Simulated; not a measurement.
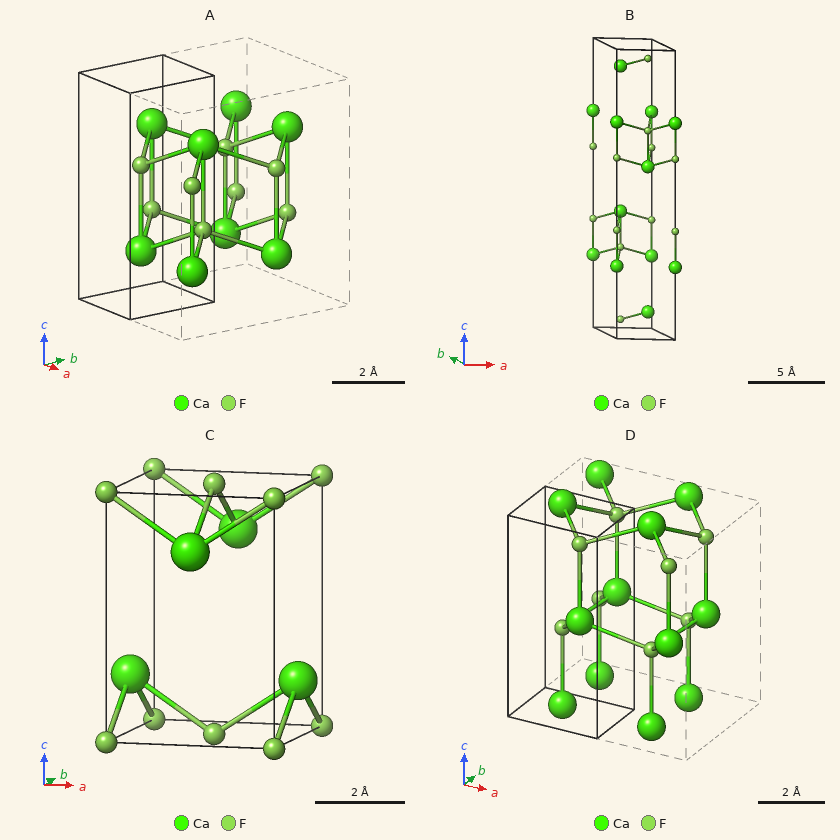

Four structures of CaF, each relaxed to rest (conventional cells in solid outline, small ones repeated, each panel with its own scale). Method: DFT PBE, scalar-relativistic, plane waves, PAW, without spin polarisation.

### Give the type and space group of each panel.

A: 4 atoms a cell on a primitive hexagonal lattice, P-3m1; B: 12 atoms a cell on a rhombohedral (trigonal R) lattice, R-3m; C: 4 atoms a cell on a primitive tetragonal lattice, P4/nmm; D: wurtzite, P6_3mc.

### Which of these is lowest in energy, and how far above it do the others lie?

C, then A (+69 meV/atom), B (+88 meV/atom) and D (+328 meV/atom), energies at zero smearing.

### Collect the results in a table.

| panel | structure | E − E(lowest) (meV/atom) | volume (Å³/atom) | gap (eV) |
| --- | --- | --- | --- | --- |
| C | P4/nmm | 0 | 22.1 | metal |
| A | P-3m1 | 69 | 20.7 | metal |
| B | R-3m | 88 | 21.4 | metal |
| D | P6_3mc | 328 | 21.9 | metal |

Some of these may be structure types tried for this composition rather than known phases, and the most stable form need not be among them. Gaps are taken on the k-mesh, the band path or extra points of each run.

Time and hardware: 4 timed runs behind this (PBE cell relaxation; inputs of 4 atoms) took 22 s to 1.7 min of wall time each, on one thread of AMD EPYC 9R14 (Zen 4) or Intel Xeon Platinum 8488C (Sapphire Rapids). The hosts were shared, and the program was a development build.
